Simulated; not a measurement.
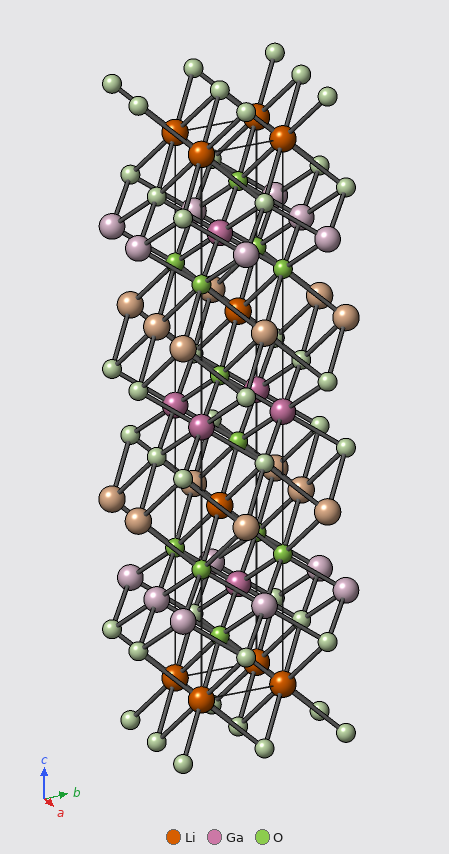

This ball-and-stick model is shown slightly off an axis. The conventional unit cell is outlined; an atom on or near a face, edge or corner is repeated at each equivalent position. Atoms of adjacent cells appear where they bond to atoms in the box, in fainter colours.

LiGaO2, α-NaFeO₂ type, space group R-3m (No. 166), a = 2.995 Å, b = 2.995 Å, c = 14.839 Å, α = 90.00°, β = 90.00°, γ = 120.00°. It goes back to a structure type filled with these elements by a generator (whether the compound takes this form wasn't checked). The cell was then strained or its atoms displaced on purpose. It was run through an electronic-structure code as a DFT input.

This one geometry was computed with an electronic-structure code (DFT, plane waves, PAW) at three levels of theory: HSE06, r2SCAN and PBE. It was relaxed with r2SCAN and then strained.

Which level gives the highest pressure at this volume, and what does that say about its equilibrium volume?

Highest: PBE (-4.0 GPa), which points to the largest equilibrium volume. Lowest, with the smallest volume: HSE06 (-11.3 GPa) and r2SCAN (-10.8 GPa). Levels within 0.5 GPa of each other can't be told apart.

How does the band gap change with the level of theory?

PBE: a gap of 3.47 eV, indirect; r2SCAN: a gap of 4.14 eV, indirect; HSE06: a gap of 5.15 eV, indirect.

Collect the results in a table.

| level | cutoff (eV) | k-mesh of the run's cell | gap (eV) | pressure (GPa) |
| --- | --- | --- | --- | --- |
| HSE06 | 420 | 6×6×6 | 5.15 | -11.3 |
| r2SCAN | 500 | 10×10×10 | 4.14 | -10.8 |
| PBE | 420 | 10×10×10 | 3.47 | -4.0 |

Gaps are taken on the k-mesh, the band path or extra points of each run.

Wall-clock times with 4 atoms in the input: PBE single point, 2.5 s; r2SCAN single point, 5.8 s; HSE06 single point, 88 s. They ran on 2 threads (processor not recorded). The times give a sense of scale, and aren't a controlled comparison. The program was a development build.
